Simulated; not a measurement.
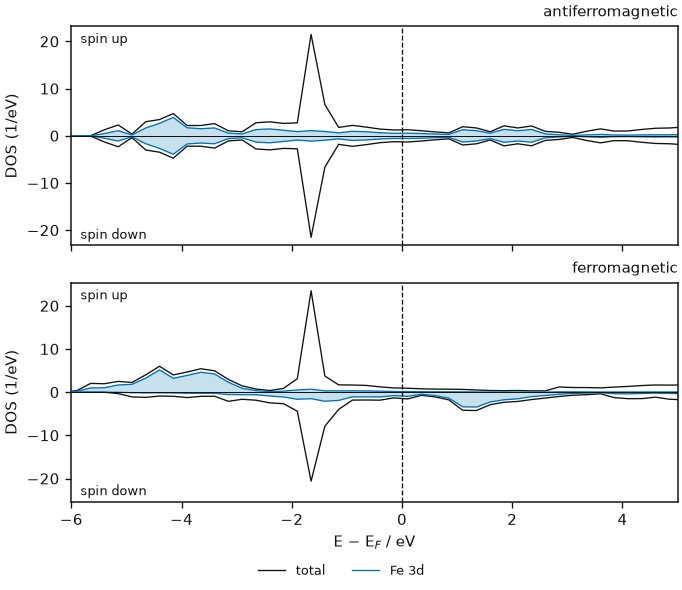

Spin-resolved densities of states of YbFe2Si2, space group I4/mmm, 5 atoms in the cell, in two magnetic states on the same cell (spin down negative; each from its own Fermi level). Computed with an electronic-structure code: DFT with PBE, PAW plane waves, Ueff = 3.06 eV on Fe d; Ueff = 6.75 eV on Yb f, spin-polarised, 6×6×6 k mesh, 420 eV cutoff.

### How does the magnetic order change the electronic structure?

Antiferromagnetic: net moment 0.0 μB, local moments 5.6 μB in all, metal; ferromagnetic: net moment 5.1 μB, local moments 5.9 μB in all, metal.

### Which of these states is lowest in energy?

The antiferromagnetic one; the ferromagnetic state lies 16 meV an atom higher. Other orders weren't compared here.

The structure was built from a prototype or by substitution, so it need not be a known phase. The atoms aren't at rest in this cell (largest force 0.6 eV/Å), so the relaxed material can differ. Spin-orbit coupling is left out, which matters for Yb.

Run times: of two timed runs behind this (inputs of 5 atoms), the shorter needed 2.6 min of wall time and the longer 14 min, on one thread (processor not recorded). The program was a development build.
